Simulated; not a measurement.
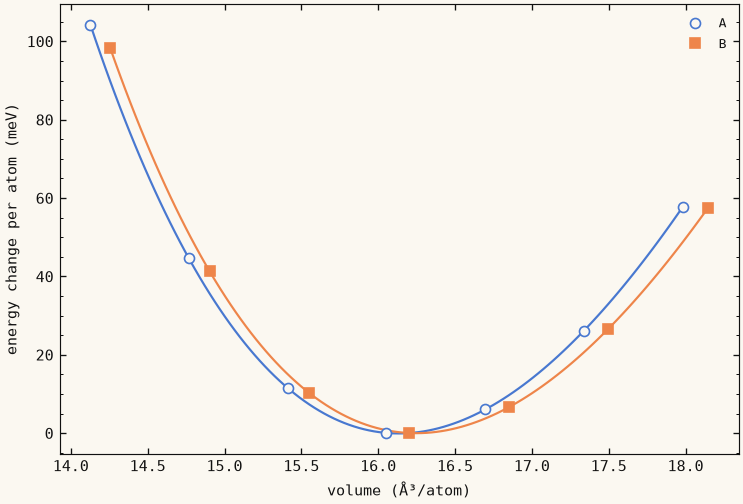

The figure compares two calculations of the energy against volume, each curve from its own zero. The first is for Si, space group Pm-3m (No. 221).

The cell holds 1 atom.

Method: plane-wave DFT, scalar-relativistic PAW made under PBE with cores redone for the functional, no dispersion; the given relaxed cell is scaled uniformly, energy at zero smearing counts from the unscaled cell, pressure at the given Fermi-Dirac smearing is positive in compression. Level: r2SCAN, no spin polarisation.

```csv
setting,value
wave cutoff,500 eV
smearing width,0.1 eV
k mesh,14×14×14
```

In the second, the level changes from r2SCAN to PBE, each curve being scaled from that level's own relaxed cell. The second calculation uses wave cutoff 420 eV.

Which of A and B is the second calculation, and what did the change do?

B. The equilibrium volume rises from 16.13 to 16.25 Å³/atom (+0.7 %) and the bulk modulus falls from 106 to 102 GPa (−3.8 %).

V0 and the bulk modulus come from third-order Birch–Murnaghan fits.

Wall times: PBE equation of state (7 runs), 1.5 to 2.6 s each; r2SCAN equation of state (7 runs), 2.9 to 3.6 s each. They ran on one thread of Intel Xeon Platinum 8259CL (Skylake/Cascade Lake). Each time covers all that its run computed. The hosts were shared, so the times are rough. The program was a development build.
